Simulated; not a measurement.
**Ca: 6 runs along one coordinate**

System: Ca (Pm-3m, 1 atom in the cell).
Method: DFT, RPBE, plane waves (420 eV) with PAW, scalar-relativistic, no spin polarisation.

The 6 runs differ only in the geometry, by an even scaling of the cell at fixed fractional positions.

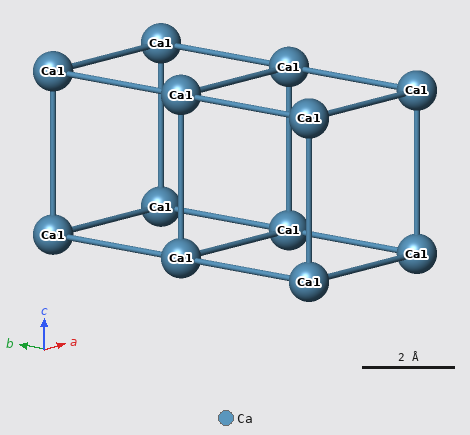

Figure 1. The structure of run 4 (ball-and-stick view of the cell of the calculation, repeated 1 × 2 × 1, seen at an oblique angle; atoms are numbered from 1 in the order of the input).

## Input of run 4
```yaml
crystal:
  lattice:
    - [3.6594839926, 0.0, 0.0]
    - [0.0, 3.6594839926, 0.0]
    - [0.0, 0.0, 3.6594839926]
  atoms:
    - { symbol: Ca, position: [0.0, 0.0, 0.0] }
hamiltonian:
  xc: rpbe
  pseudopotentials:
    kind: paw
    paw:
      Ca: "pseudopotentials/Ca.paw"
basis:
  ecutwfc: 420
  fft_grid_basis: typed
kpoints:
  mp_grid: { grid: [10, 10, 10], shift: [0, 0, 0] }
magnetization:
  spin_polarized: false
scf:
  occupations: { method: fermi_dirac, width: 0.1 }
  lower_state_search: "off"
output:
  stress: true
```

Run 5 differs from it as follows:
```diff
-    - [3.6594839926, 0.0, 0.0]
-    - [0.0, 3.6594839926, 0.0]
-    - [0.0, 0.0, 3.6594839926]
+    - [3.7058114928, 0.0, 0.0]
+    - [0.0, 3.7058114928, 0.0]
+    - [0.0, 0.0, 3.7058114928]
```

## Results, with one run withheld

| run | volume per atom (Å³) | free energy per atom, from the lowest run given (meV) | pressure (GPa) |
| --- | --- | --- | --- |
| 1 | 41.468 | 18.95 | 1.37 |
| 2 | 43.352 | 6.38 | 0.79 |
| 3 | 45.237 | 0.00 | 0.31 |
| 4 | 49.007 | 1.84 | −0.43 |
| 5 | 50.892 | ? | ? |
| 6 | 52.777 | 18.46 | −0.96 |

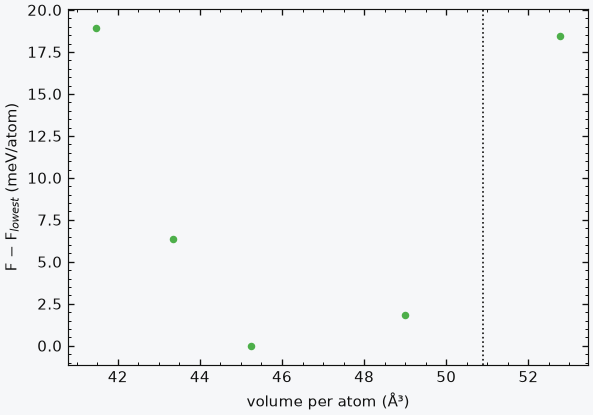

Figure 2. Free energy per atom of the runs given; the dotted line marks run 5.

What should run 5 give?

A cubic polynomial in V^(−2/3) (the Birch–Murnaghan form), fitted to the 5 runs given, misses them by at most 0.02 meV per atom. With x = V^(−2/3) − 0.07780 Å⁻², it reads F = −1.159 + 685.59 x + 5.1873e+05 x² − 2.4787e+06 x³ (meV per atom). At run 5 it gives 8.61 meV per atom, and the run itself gives 8.59. The slope of the fit gives a pressure −dF/dV of −0.71 GPa there, and the run prints −0.71 GPa. The fit has its minimum at 46.673 Å³ per atom, where V d²F/dV² gives 9.51 GPa: the bulk modulus at this level, since symmetry fixes the shape and the positions.

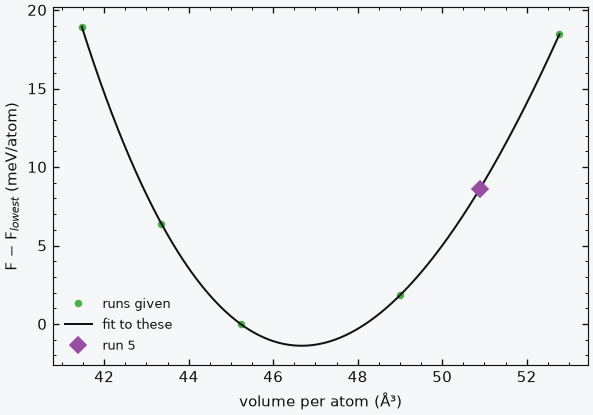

Figure 3. The fit and the withheld run.

## Output, shortened to warnings, some set-up lines, iterations and results (run 5)
```
Basis set: ecut = 420 eV, 1021 PW (Γ)
Symmetry: 48 space group operations
k-points: 56 of 1000
Initial density: superposition of atomic densities (neutral atoms: chi_scale 0, normalization atom), corrected by the library's trained network
[...]
SCF iter   1: F=—  HF=-1820.824960 eV  |F-HF|=—  |Δ(HF+E_count)|=         —  Δρ=3.04e-3  dr2=8.84e-3  ethr=1.77e-3  ⟨swp⟩=5.4  Hψ=3985  notcnv=0
SCF iter   2: F=—  HF=-1820.825595 eV  |F-HF|=—  |Δ(HF+E_count)|=   6.35e-4  Δρ=2.10e-3  dr2=4.64e-3  ethr=8.84e-5  ⟨swp⟩=1.0  Hψ=952  notcnv=0
SCF iter   3: F=—  HF=-1820.825859 eV  |F-HF|=—  |Δ(HF+E_count)|=   2.63e-4  Δρ=6.26e-4  dr2=5.58e-4  ethr=4.64e-5  ⟨swp⟩=1.1  Hψ=512  notcnv=0
SCF iter   4: F=—  HF=-1820.825755 eV  |F-HF|=—  |Δ(HF+E_count)|=   1.03e-4  Δρ=1.45e-4  dr2=3.75e-6  ethr=5.58e-6  ⟨swp⟩=2.1  Hψ=638  notcnv=0
SCF iter   5: F=—  HF=-1820.825760 eV  |F-HF|=—  |Δ(HF+E_count)|=   4.64e-6  Δρ=2.80e-5  dr2=9.78e-7  ethr=3.75e-8  ⟨swp⟩=2.6  Hψ=782  notcnv=0
SCF iter   6: F=-1820.825760 eV  HF=-1820.825760 eV  |F-HF|=7.46e-9  |Δ(HF+E_count)|=   4.12e-7  Δρ=3.67e-6  dr2=1.19e-8  ethr=1.00e-9  ⟨swp⟩=2.4  Hψ=1862  notcnv=0
SCF 1 converged in 6 iterations: F = -1820.825760 eV  dr2 = 1.19e-8
SCF converged after 6 iterations
Free energy (F): -1820.825760 eV
Harris-Foulkes:  -1820.825760 eV  (|F-HF|=7.46e-9)
Internal energy: -1820.785159 eV  (E = F + TS)
E sigma→0 (E₀):  -1820.805459 eV
Entropy (-TS):   -0.040600 eV (-40.600 meV/atom)
Fermi energy:    3.802990 eV
--- Per-component energies (eV) ---
  E_band       = -191.345902
  E_kinetic    = 274.692227
  E_local      = -921.772955  (includes V_loc(G=0)·N_el)
  E_nonlocal   = 62.520687
  E_hartree    = 312.928943
  E_xc         = -135.967936
  E_vxc        = -168.806478  (∫ρ·V_xc dr)
  E_paw        = -861.891541  (= ΣΔE_a)
  E_vpaw       = -63.833972  (= ΣTr[D̂ρ^β])
  E_aug_tail   = -0.000006  (compensation charges beyond the density's cutoff)
  E_ewald      = -551.243336
  E_core_change = -0.051242  (= ΣΔE_core)
  E_smearing   = -0.040600  (= −TS)
  E_closure    = 0.000000  (closes the sum)
  Σ components = -1820.825760   (vs F -1820.825760, Δ=0.00e0)
--- Stress (GPa, compression-positive) ---
       -0.713260       0.000000       0.000000
        0.000000      -0.713260       0.000000
       -0.000000       0.000000      -0.713260
  P = ⅓ Tr σ = -0.7133 GPa (-7.133 kbar)
```

Cost: 6 timed runs behind this (RPBE equation of state) took 0.35 to 0.47 s of wall time each (median 0.43 s), on 2 threads of Intel Xeon 6975P-C (Granite Rapids). The hosts were shared with other jobs. The program was a development build.
